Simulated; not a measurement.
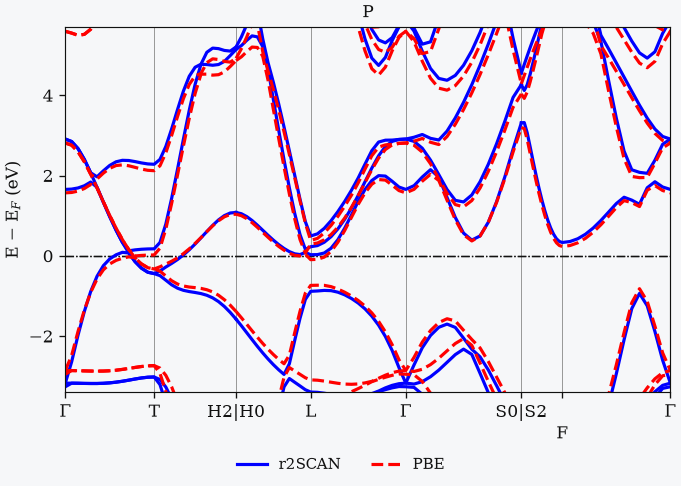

Band structures of P, space group R-3m, 2 atoms in the cell, by two methods on the same cell. Each is counted from its own Fermi level.

What changes from one method to the other?

Answer. Both give a metal. The 4 bands that come within 1 eV of the Fermi level differ by 0.16 eV on average and by 0.44 eV at most (at F).

Settings. r2SCAN: DFT r2SCAN, scalar-relativistic, plane waves, PAW, no spin polarisation, 18×18×18 k mesh, 500 eV cutoff, Gaussian smearing of 0.1 eV. PBE: DFT PBE, scalar-relativistic, plane waves, PAW, no spin polarisation, 18×18×18 k mesh, 420 eV cutoff.

The structure is an invented one, so it need not be a known or stable phase.

Wall time of the runs with 2 atoms in the input: PBE single point, 45 s; r2SCAN single point, 78 s. They ran on one thread of Arm Neoverse V1. This isn't a like-for-like benchmark. The hosts were shared, and the program was a development build.
